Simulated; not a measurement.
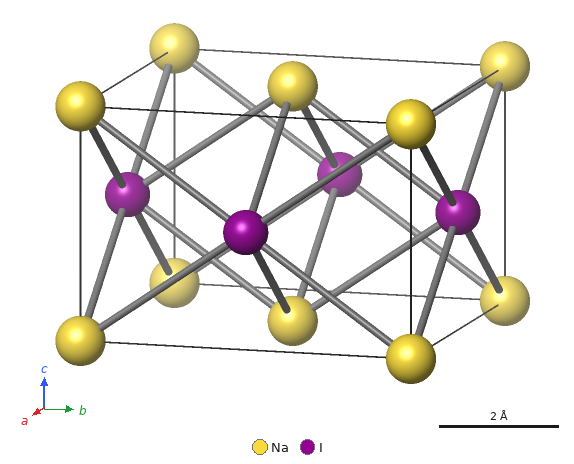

Figure: ball-and-stick view slightly off an axis. The edges of the conventional unit cell are marked.

NaI, space group Cmmm (No. 65), a = 5.591 Å, b = 5.837 Å, c = 4.041 Å, α = 90.00°, β = 90.00°, γ = 90.00°. The structure comes from a structure type filled with these elements by a generator (whether the compound takes this form wasn't checked). The cell was then strained or its atoms displaced on purpose. It was run through an electronic-structure code as a DFT input.

This one geometry was computed with an electronic-structure code (DFT, plane waves, PAW) at three levels of theory: r2SCAN, HSE06 and PBE. It was relaxed with r2SCAN and then strained.

How does the band gap change with the level of theory?

Answer. PBE: a gap of 2.31 eV, indirect; r2SCAN: a gap of 3.07 eV, indirect; HSE06: a gap of 3.25 eV, indirect.

Collect the results in a table.

Answer.
| level | cutoff (eV) | k-mesh of the run's cell | gap (eV) | pressure (GPa) |
| --- | --- | --- | --- | --- |
| r2SCAN | 500 | 6×6×6 | 3.07 | 0.0 |
| HSE06 | 420 | 4×4×4 | 3.25 | 0.2 |
| PBE | 420 | 6×6×6 | 2.31 | 0.3 |

Gaps are taken on the k-mesh, the band path or extra points of each run.

Wall times with 2 atoms in the input: PBE single point, 5.1 s; r2SCAN single point, 5.1 s; HSE06 single point, 28 s. They ran on 4 threads of Arm Neoverse N1. The times give a sense of scale, and aren't a controlled comparison. The hosts were shared with other jobs. The program was a development build.
